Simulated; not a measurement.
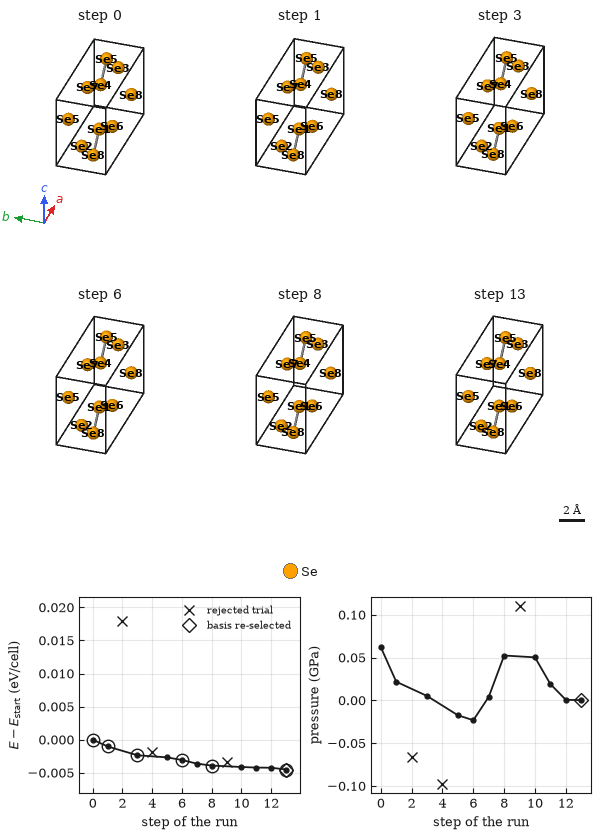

Frames of a relaxation of solid Se (a generated structure, set up in Pnma), marked on the history of the run. Style: ball-and-stick. Shown: the cell of the calculation, from a free direction.

These are results of DFT PBE, scalar-relativistic, plane waves, PAW, not measurements. (plane-wave cutoff 420 eV; k-point mesh 4 × 6 × 4; occupations gaussian; smearing width 0.02 eV; no spin polarisation; cell and atoms relaxed; force threshold 0.01 eV/Å; at most 80 steps)

Describe the path.

Answer. Over 9 accepted moves (13 points after the start) the energy falls by 4.5 meV per cell of the calculation. Largest force component: 0.0031 eV/Å at the start, 0.0024 eV/Å at the end. The pressure goes from 0.06 to 0.00 GPa. The line search rejected the trial steps at points 2, 4, 9 of the run, counted from 0. The SCF was repeated once at an unchanged geometry on a basis and grid sized afresh for the cell, which shifted the energy by 0.3 meV per cell of the calculation at most. The largest moves relative to the cell, 0.086 Å, are those of Se5, Se6, Se7 and Se8. Se6 goes roughly along −c. The volume changes by +2.5 %, with a 9.742 → 9.464 Å (−2.9 %), b 4.248 → 4.237 Å (−0.3 %), c 6.331 → 6.696 Å (+5.8 %). The space group stays Pnma (No. 62). Energy changes below include the shifts from bases selected anew. From step 0 to 1: volume +0.7 %, energy −1.0 meV per cell of the calculation. From step 1 to 3: Se atoms move most (0.03 Å), volume +1.9 %, energy −1.3 meV per cell of the calculation. From step 3 to 6: volume −0.2 %, energy −0.7 meV per cell of the calculation. From step 6 to 8: Se atoms move most (0.03 Å), volume −0.2 %, energy −0.8 meV per cell of the calculation. From step 8 to 13: volume +0.2 %, energy −0.6 meV per cell of the calculation.

```json
{"step": "0", "E − E(0), meV/atom": "0.00", "largest force component, eV/Å": "0.0031", "pressure, GPa": "0.06", "volume, Å³/atom": "32.752", "note": ""}
{"step": "1", "E − E(0), meV/atom": "-0.13", "largest force component, eV/Å": "0.0140", "pressure, GPa": "0.02", "volume, Å³/atom": "32.995", "note": ""}
{"step": "2", "E − E(0), meV/atom": "2.25", "largest force component, eV/Å": "0.1965", "pressure, GPa": "-0.07", "volume, Å³/atom": "34.578", "note": "rejected"}
{"step": "3", "E − E(0), meV/atom": "-0.29", "largest force component, eV/Å": "0.0154", "pressure, GPa": "0.01", "volume, Å³/atom": "33.620", "note": ""}
{"step": "4", "E − E(0), meV/atom": "-0.24", "largest force component, eV/Å": "0.0296", "pressure, GPa": "-0.10", "volume, Å³/atom": "33.683", "note": "rejected"}
{"step": "5", "E − E(0), meV/atom": "-0.33", "largest force component, eV/Å": "0.0056", "pressure, GPa": "-0.02", "volume, Å³/atom": "33.580", "note": ""}
{"step": "6", "E − E(0), meV/atom": "-0.38", "largest force component, eV/Å": "0.0146", "pressure, GPa": "-0.02", "volume, Å³/atom": "33.541", "note": ""}
{"step": "7", "E − E(0), meV/atom": "-0.45", "largest force component, eV/Å": "0.0265", "pressure, GPa": "0.00", "volume, Å³/atom": "33.473", "note": ""}
{"step": "8", "E − E(0), meV/atom": "-0.49", "largest force component, eV/Å": "0.0317", "pressure, GPa": "0.05", "volume, Å³/atom": "33.484", "note": ""}
{"step": "9", "E − E(0), meV/atom": "-0.42", "largest force component, eV/Å": "0.0648", "pressure, GPa": "0.11", "volume, Å³/atom": "33.498", "note": "rejected"}
{"step": "10", "E − E(0), meV/atom": "-0.52", "largest force component, eV/Å": "0.0217", "pressure, GPa": "0.05", "volume, Å³/atom": "33.534", "note": ""}
{"step": "11", "E − E(0), meV/atom": "-0.53", "largest force component, eV/Å": "0.0087", "pressure, GPa": "0.02", "volume, Å³/atom": "33.554", "note": ""}
{"step": "12", "E − E(0), meV/atom": "-0.53", "largest force component, eV/Å": "0.0023", "pressure, GPa": "0.00", "volume, Å³/atom": "33.564", "note": ""}
{"step": "13", "E − E(0), meV/atom": "-0.56", "largest force component, eV/Å": "0.0024", "pressure, GPa": "0.00", "volume, Å³/atom": "33.564", "note": "same geometry, new basis"}
```

Timing: the PBE cell relaxation behind this (8 atoms in its input) took 11 min (wall time) on one thread of Arm Neoverse V1, with a peak memory of 0.79 GiB. Command: `dft run input.yaml --threads 1 --pin off --max-ram 2560MiB --backend cpu --events-out ev --progress --plain --runs-dir out`. The host was shared with other jobs. The program was a development build.
